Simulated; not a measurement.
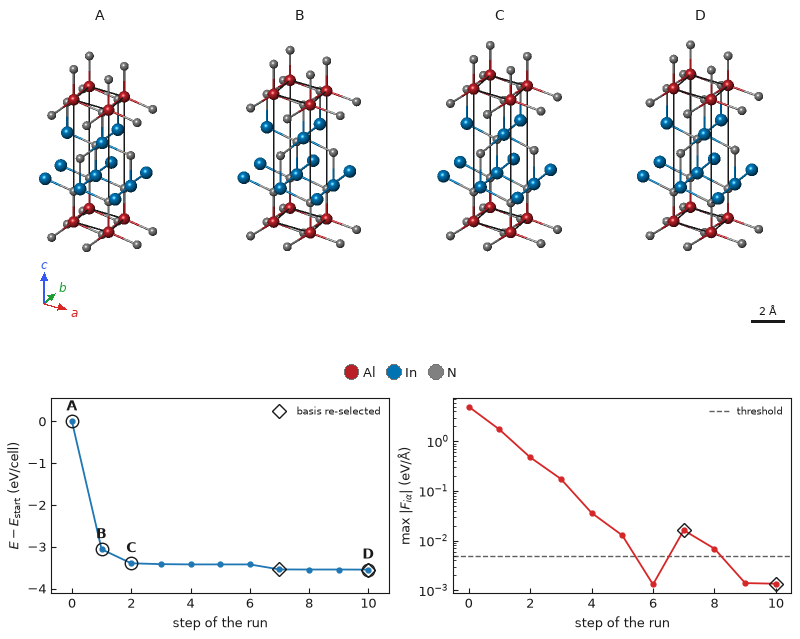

Frames of a relaxation of crystalline AlIn2N3 (a generated structure, set up in P3m1), marked on the history of the run. Style: ball-and-stick. Shown: the cell of the calculation, slightly off an axis.

Level of theory: DFT, PBE, plane waves, PAW. (plane-wave cutoff 420 eV; k-point mesh 12 × 12 × 4; occupations fermi dirac; smearing width 0.02 eV; no spin polarisation; cell and atoms relaxed; force threshold 0.005 eV/Å)

Question: What happens along the run?

Answer: The energy falls by 3.547 eV per cell of the calculation in 8 accepted moves (10 points after the start). Largest force component: 5 eV/Å at the start, 0.0014 eV/Å at the end. The pressure goes from 60.96 to 0.01 GPa. At 2 points the geometry stayed and the basis and grid were re-selected for the new cell (energy shift of 0.120 eV per cell of the calculation at most each time). An N atom moves most relative to the cell: 0.21 Å along −c. Largest moves by element: N 0.21 Å, In 0.10 Å, Al 0.03 Å. The volume changes by +25.9 %, with a = b 3.170 → 3.411 Å (+7.6 %), c 7.766 → 8.451 Å (+8.8 %). Some distances before and after: In–N 1.942 → 2.208 Å, In–N 1.941 → 2.161 Å, In–N 1.942 → 2.137 Å, Al–N 1.942 → 2.041 Å. Among the angles between lasting bonds that change: N–Al–N 109.5° → 105.3°, Al–N–In 109.5° → 105.3°, Al–N–Al 109.5° → 113.3°. The space group stays P3m1 (No. 156). Energy changes below include the shifts from bases selected anew. From step 0 to 1: an N atom moves most (0.14 Å), volume +15.2 %, energy −3.059 eV per cell of the calculation. From step 1 to 2: an N atom moves most (0.06 Å), volume +5.7 %, energy −0.336 eV per cell of the calculation. From step 2 to 10: an N atom moves most (0.02 Å), volume +3.4 %, energy −0.151 eV per cell of the calculation.

| step | E − E(0), meV/atom | largest force component, eV/Å | pressure, GPa | volume, Å³/atom | note |
| --- | --- | --- | --- | --- | --- |
| 0 | 0.00 | 4.9696 | 60.96 | 11.267 |  |
| 1 | -509.87 | 1.7251 | 15.17 | 12.980 |  |
| 2 | -565.85 | 0.4760 | 3.59 | 13.724 |  |
| 3 | -569.19 | 0.1749 | -0.40 | 14.080 |  |
| 4 | -570.30 | 0.0362 | -0.07 | 14.034 |  |
| 5 | -570.32 | 0.0128 | -0.02 | 14.031 |  |
| 6 | -570.32 | 0.0013 | 0.00 | 14.029 |  |
| 7 | -590.29 | 0.0162 | 1.62 | 14.029 | same geometry, new basis |
| 8 | -590.71 | 0.0069 | 0.12 | 14.176 |  |
| 9 | -590.68 | 0.0014 | 0.00 | 14.188 |  |
| 10 | -591.09 | 0.0014 | 0.01 | 14.188 | same geometry, new basis |

The PBE relaxation behind this (6 atoms in its input) took 37 s (wall time) on 4 threads of Arm Neoverse V1, with a peak memory of 0.49 GiB. Launch command: `dft run input.yaml --threads 4 --pin off --max-ram 6451MiB --backend cpu --events-out ev --progress --plain --runs-dir out`. The host was shared with other jobs. The program was a development build.
